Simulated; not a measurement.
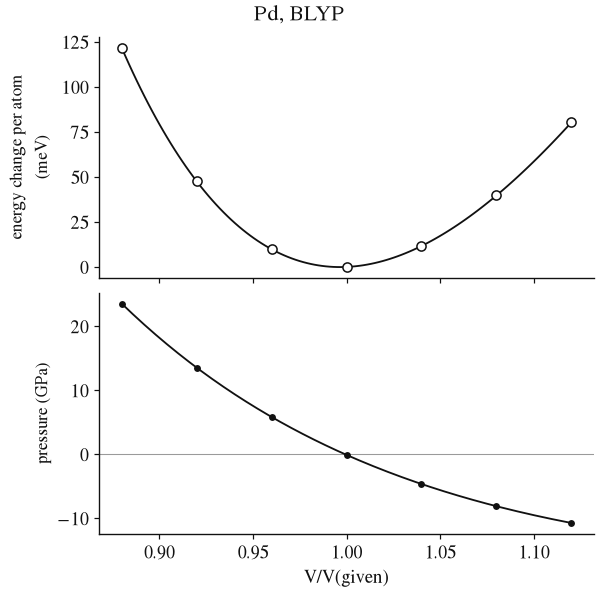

Calculation: plane-wave DFT, scalar-relativistic PAW made under PBE with cores redone for the functional, no dispersion; the given relaxed cell is scaled uniformly, energy at zero smearing counts from the unscaled cell, pressure at the given Fermi-Dirac smearing is positive in compression. Level: BLYP, no spin polarisation.

| setting | value |
| --- | --- |
| wave cutoff | 420 eV |
| smearing width | 0.1 eV |
| k mesh | 15×15×15 |

The given structure:
```yaml
crystal:
  lattice:
    - [-1.60381, 1.60381, 1.60381]
    - [1.60381, -1.60381, 1.60381]
    - [1.60381, 1.60381, -1.60381]
  atoms:
    - { symbol: Pd, position: [0.00000, 0.00000, 0.00000] }
```

**Figure.** Energy change per atom and pressure against V/V(given) for Pd, space group Im-3m (No. 229).

V(given) is 16.50 Å³/atom.

A third-order Birch–Murnaghan fit gives V0 = 16.45 Å³/atom, B0 = 132 GPa and B′ = 5.6. The energy change per atom is 122 meV at V/V(given) 0.88 and 80 meV at 1.12; the lowest computed point is at V/V(given) 1.00 (0 meV), in a single well. The pressure falls from 23.56 GPa at V/V(given) 0.88 to −10.73 GPa at 1.12, and changes sign near 1.00.

Timing: 7 timed runs behind this (BLYP equation of state) needed 0.84 to 1.2 s of wall time each (median 0.88 s), on 2 threads of Arm Neoverse V1. The hosts were shared, so the times are rough. The program was a development build.
